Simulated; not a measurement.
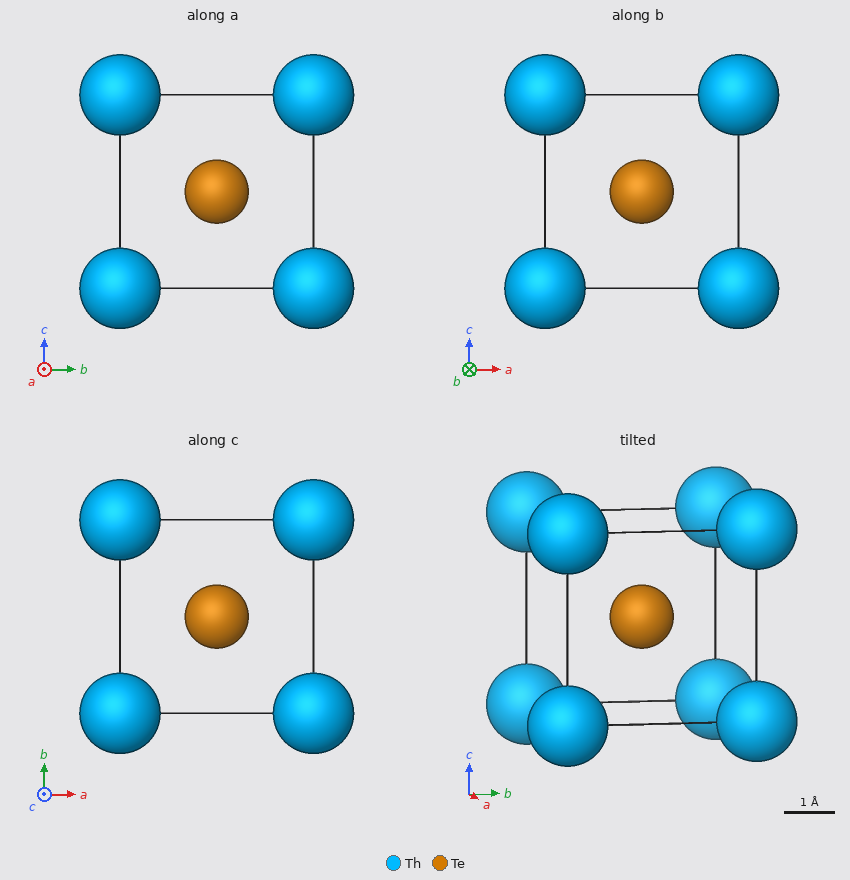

View along the a axis, along the b axis, along the c axis and slightly off an axis, drawn as a spheres-only model. The outline marks the conventional unit cell.

Lattice parameters: a = 3.903 Å, b = 3.903 Å, c = 3.903 Å, α = 90.00°, β = 90.00°, γ = 90.00°. Put a along x and b in the xy plane.

**Give the structure in the form of a POSCAR file.**

```
Th Te
1.0
     3.903    0.000    0.000
     0.000    3.903    0.000
     0.000    0.000    3.903
Th Te
1 1
Direct
  0.0000 0.0000 0.0000
  0.5000 0.5000 0.5000
```

It goes back to a structure type known for this compound. The cell was then strained or its atoms displaced on purpose. An electronic-structure calculation with the program was run on it.

Timing: the PBE single point with spin-orbit coupling behind this needed 7.5 s of wall time on 4 threads of Intel Xeon Platinum 8488C (Sapphire Rapids). Shared host; development build.
